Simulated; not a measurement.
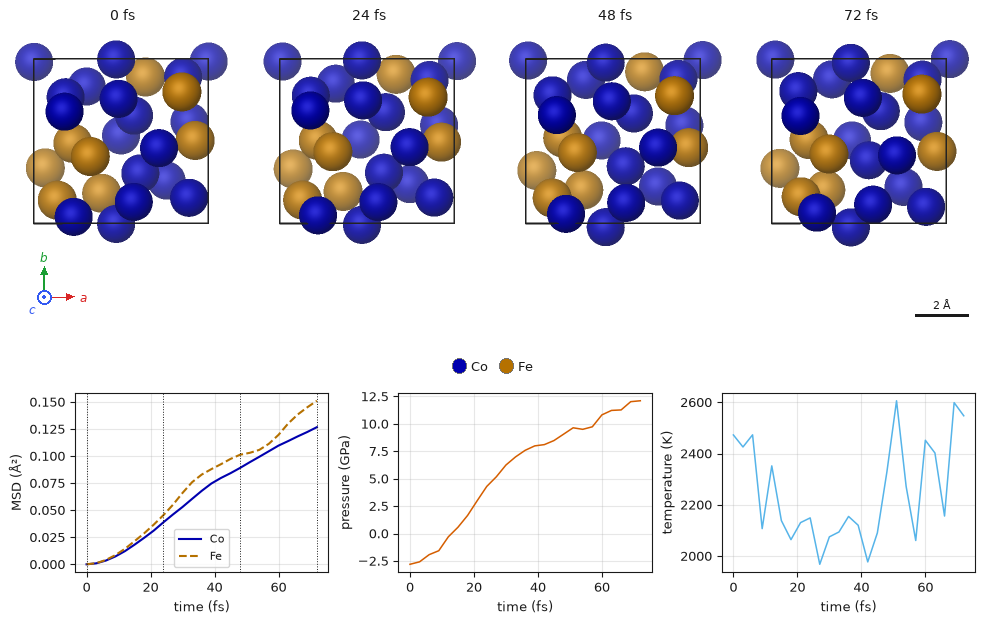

A Born-Oppenheimer molecular dynamics run of an amorphous cell of composition FeCo2 (24 atoms in the cell), 72 fs long. Frames and the history of the run. The picture is a spheres-only view of the simulation cell, seen along the c axis.

Computed with an electronic-structure code, DFT PBE, scalar-relativistic, plane waves, PAW. Set-up: plane-wave cutoff 320 eV; k-point mesh 1 × 1 × 1; Fermi-Dirac smearing 0.222 eV; set temperature 2580 K; time step 3 fs.

Input
```yaml
crystal:
  lattice:
    - [6.685024, 0.006599, -0.19647]
    - [0.006599, 6.29341, 0.020057]
    - [-0.19647, 0.020057, 6.445154]
  atoms:
    - { symbol: Co, position: [0.499719178, 0.5342444979, 0.1599145767] }
    - { symbol: Co, position: [0.6101071164, 0.3033768012, 0.5505858541] }
    - { symbol: Co, position: [0.7606252171, 0.259353689, 0.2294390712] }
    - { symbol: Co, position: [0.8554714712, 0.8891728657, 0.5004758415] }
    - { symbol: Co, position: [0.3024777106, 0.8321564018, 0.302298476] }
    - { symbol: Co, position: [0.4856457868, 0.7565361006, 0.8598963196] }
    - { symbol: Co, position: [0.5726404573, 0.1296363415, 0.9090186714] }
    - { symbol: Co, position: [0.8895413074, 0.1542460117, 0.7653696108] }
    - { symbol: Co, position: [0.5740650016, 0.6543887303, 0.5116381949] }
    - { symbol: Co, position: [0.0018660828, 0.9822039377, 0.171059278] }
    - { symbol: Co, position: [0.2282615866, 0.0400154109, 0.8871209531] }
    - { symbol: Co, position: [0.1759203055, 0.6793881573, 0.00426833] }
    - { symbol: Co, position: [0.7173860741, 0.456261169, 0.8965169951] }
    - { symbol: Co, position: [0.4716799964, 0.9962848494, 0.577204577] }
    - { symbol: Co, position: [0.8919375972, 0.61674843, 0.2280428174] }
    - { symbol: Co, position: [0.1821423201, 0.7670852599, 0.6398522104] }
    - { symbol: Fe, position: [0.6401268166, 0.8889796745, 0.1940256113] }
    - { symbol: Fe, position: [0.3234213879, 0.4064672816, 0.767615945] }
    - { symbol: Fe, position: [0.9244139322, 0.5027787555, 0.5999936233] }
    - { symbol: Fe, position: [0.065680169, 0.3377520545, 0.0452080195] }
    - { symbol: Fe, position: [0.1343013114, 0.1414885519, 0.5083978748] }
    - { symbol: Fe, position: [0.2238646286, 0.4868177371, 0.3850654513] }
    - { symbol: Fe, position: [0.8481967549, 0.7977952401, 0.8709173952] }
    - { symbol: Fe, position: [0.3887743262, 0.1829897442, 0.2271780694] }
  symmetry: { detect: false }
basis:
  ecutwfc: 320
  xc_grid: 1
kpoints:
  mp_grid: { grid: [1, 1, 1], shift: [0.25, 0.25, 0.25] }
hamiltonian:
  xc: pbe
scf:
  occupations: { method: fermi_dirac, width: 0.2223 }
  lower_state_search: "off"
  convergence: { dr2_threshold: 1.0e-05 }
output:
  forces: true
  stress: true
md:
  timestep: 3.0
  n_steps: 24
  ensemble: nvt_langevin
  friction: 0.03
  temperature: 2580.0
  initial_velocities: maxwell_boltzmann
  seed: 89960
```

Command:
```bash
dft run input.yaml --threads 2 --pin off --max-ram 5120MiB --backend cpu --events-out ev --progress --plain --runs-dir out
```

Describe the run.

Answer. Root-mean-square distances from the starting positions over the second half, with the common drift of all atoms taken out: Fe 0.34 Å, Co 0.31 Å. The run lasts only 72 fs, too short to tell vibration from diffusion. Over the second half the temperature averages 2290 K (spread ±207 K). The potential energy still changes at the end, so equilibrium isn't shown. The potential energy in the second half lies on average 279 meV per atom above the first frame. The mean pressure there is 9.8 GPa.

Limits of the set-up: the k-point mesh may be coarse for a cell with partly filled bands; the cutoff lies below the recommended one; the periodic images lie only 6.3 Å apart, so the values are limited by the cell's size.

Cost: 5.3 min on 2 threads of AMD EPYC (Zen 3) (shared host), peak memory 0.6 GiB.
